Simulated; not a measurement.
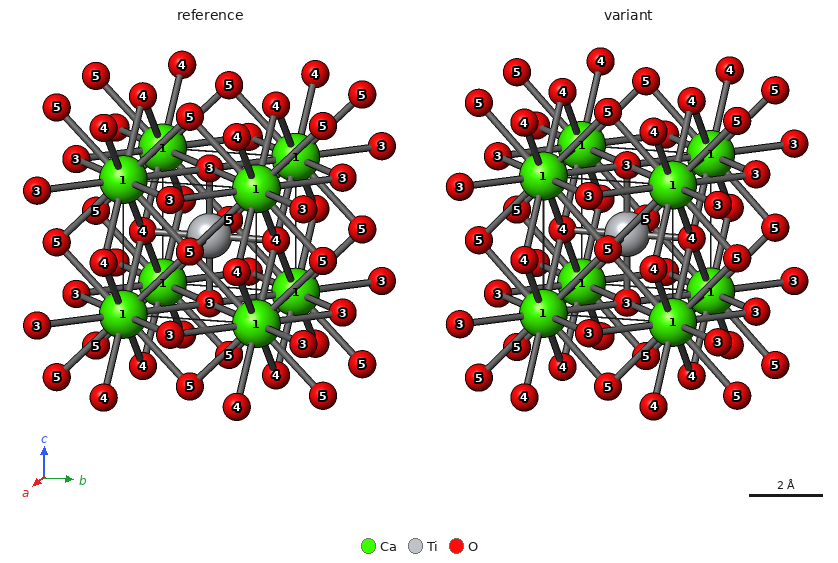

Left: a crystal of CaTiO₃ (built on the cubic perovskite type) at its r2SCAN-relaxed geometry. Right: the same structure after one change, at the same scale. The picture is a ball-and-stick view of the cell of the calculation, seen slightly off an axis.

All numbers below come from DFT, PBE, plane waves, PAW. Settings: plane-wave cutoff 420 eV; k-point mesh 6 × 6 × 6; occupations fermi dirac; smearing width 0.02 eV; no spin polarisation.

Question: What was changed?

Answer: The cell is strained by +1.9 % along c and −3.0 % across it (volume −4.1 %). The atoms and the free axis were relaxed with r2SCAN under that strain, and this is a single point on that geometry.

Question: And its effect?

Answer: The energy rises by 42.1 meV per atom. Pressure: 4.3 GPa before, 14.1 GPa after. The principal stresses (compression positive) are 4.5 GPa along c and 18.9 GPa across it. All forces vanish by symmetry. Some distances before and after: Ca–O 2.724 → 2.642 to 2.709 Å, O–Ti 1.926 → 1.868 to 1.962 Å. The space group (tolerance 0.01 Å) goes from Pm-3m (No. 221) to P4/mmm (No. 123).

Time and hardware: of two timed runs behind this (PBE single point; inputs of 5 atoms), the shorter took 1.1 s of wall time and the longer 1.8 s, on 2 threads of AMD EPYC 7R13 (Zen 3). Launch command: `dft run input.yaml --threads 2 --pin off --max-ram 29491MiB --backend cpu --events-out ev --progress --plain --runs-dir out`. The hosts were shared, and the program was a development build.
